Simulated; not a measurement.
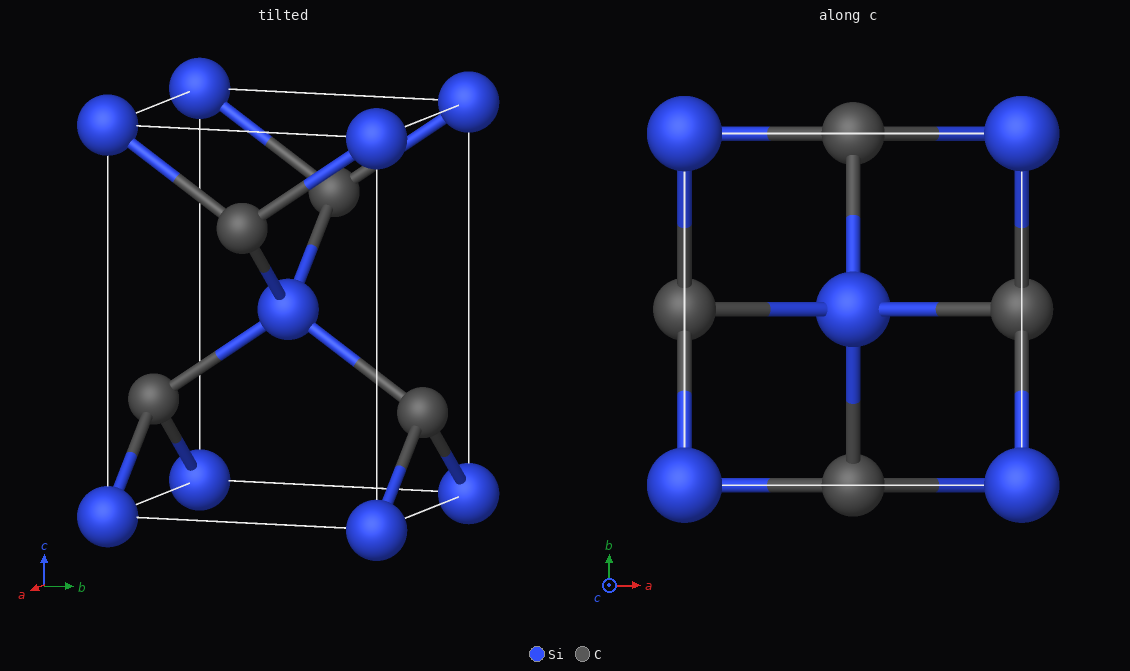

We look at a ball-and-stick model of the crystal slightly off an axis and along the c axis. Lines trace the edges of the conventional unit cell.

SiC, space group Imm2 (No. 44), a = 3.016 Å, b = 3.144 Å, c = 4.356 Å, α = 90.00°, β = 90.00°, γ = 90.00°. The cell started as a structure type filled with these elements by a generator (whether the compound takes this form wasn't checked). The cell was then strained or its atoms displaced on purpose. It was run through an electronic-structure code as a DFT input.

This one geometry was computed with an electronic-structure code (DFT, plane waves, PAW) at three levels of theory: HSE06, r2SCAN and PBE. It was relaxed with r2SCAN and then strained.

Which level gives the highest pressure at this volume, and what does that say about its equilibrium volume?

Highest: PBE (3.8 GPa), which points to the largest equilibrium volume. Lowest, with the smallest volume: HSE06 (-0.9 GPa). Levels within 0.5 GPa of each other can't be told apart.

How does the band gap change with the level of theory?

PBE: a gap of 1.07 eV, indirect; r2SCAN: a gap of 1.41 eV, indirect; HSE06: a gap of 1.94 eV, indirect.

Collect the results in a table.

| level | cutoff (eV) | k-mesh of the run's cell | gap (eV) | pressure (GPa) |
| --- | --- | --- | --- | --- |
| HSE06 | 420 | 8×8×8 | 1.94 | -0.9 |
| r2SCAN | 500 | 10×10×10 | 1.41 | 0.3 |
| PBE | 420 | 10×10×10 | 1.07 | 3.8 |

Gaps are taken on the k-mesh, the band path or extra points of each run.

Wall-clock times with 2 atoms in the input: PBE single point, 0.67 s; r2SCAN single point, 1.3 s; HSE06 single point, 12 s. They ran on 4 threads (processor not recorded). Launch command: `dft run input.yaml --threads 4 --pin off --max-ram 3686MiB --backend cpu --events-out ev --progress --plain --runs-dir out`. This isn't a like-for-like benchmark. The program was a development build.
